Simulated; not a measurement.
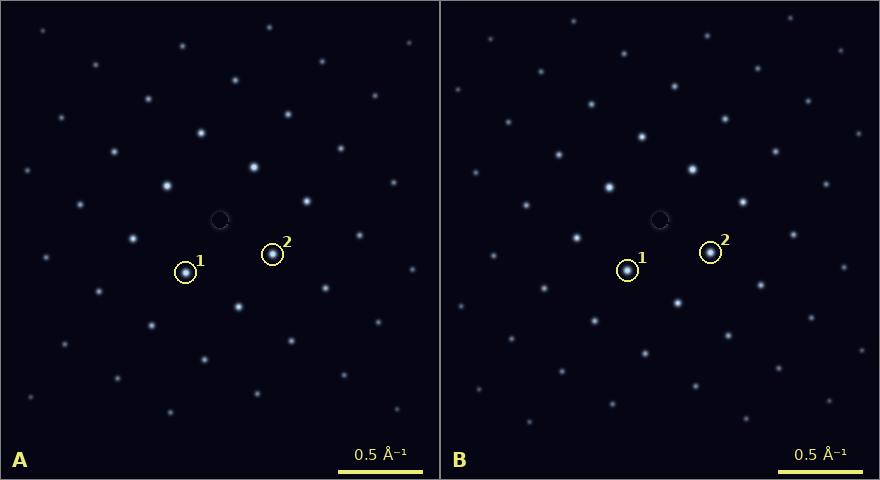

Kinematic electron diffraction patterns (120 kV, B = 0.5 Å², same scale) along [110] of the run's own cell, for the start and the end of one relaxation of BaO2 with DFT PBEsol, scalar-relativistic, plane waves, PAW. k mesh 12×12×12. The start is a known structure type, and the relaxation ends in the nearest stationary point of its symmetry, not necessarily the ground state. Spot 1 is -1 1 0 and spot 2 is 0 0 1 in both.

Start structure:

```yaml
crystal:
  lattice:
    - [-1.97294, 1.97294, 3.23582]
    - [1.97294, -1.97294, 3.23582]
    - [1.97294, 1.97294, -3.23582]
  atoms:
    - { symbol: Ba, position: [0.00000, 0.00000, 0.00000] }
    - { symbol: O, position: [0.40600, 0.40600, 0.00000] }
    - { symbol: O, position: [0.59400, 0.59400, 0.00000] }
```

### Which pattern belongs to the start structure, and which to the relaxed one?

B is the start: its cell gives d(1) = 2.790 Å, d(2) = 2.790 Å and an angle of 90.0°. A is the relaxed structure, with d(1) = 2.668 Å (-4.4 %), d(2) = 2.668 Å (-4.4 %) and 90.0°.

### What did the relaxation do to the structure and the energy?

The volume changed by -4.5 % to 16.03 Å³ an atom; with the mean shift removed, the atoms moved by up to 0.10 Å relative to the cell; the space group stayed I4/mmm (No. 139); the free energy fell by 440 meV an atom. Relaxed cell: a = 4.304 Å, b = 4.304 Å, c = 4.304 Å, α = 128.00°, β = 128.00°, γ = 76.62°.

The PBEsol cell relaxation behind this (3 atoms in its input) took 20 s of wall time on 4 threads of Arm Neoverse V2, with a peak memory of 0.44 GiB. Launch command: `dft run input.yaml --threads 4 --pin off --max-ram 8192MiB --backend cpu --events-out ev --progress --plain --runs-dir out`. The host was shared, and the program was a development build.
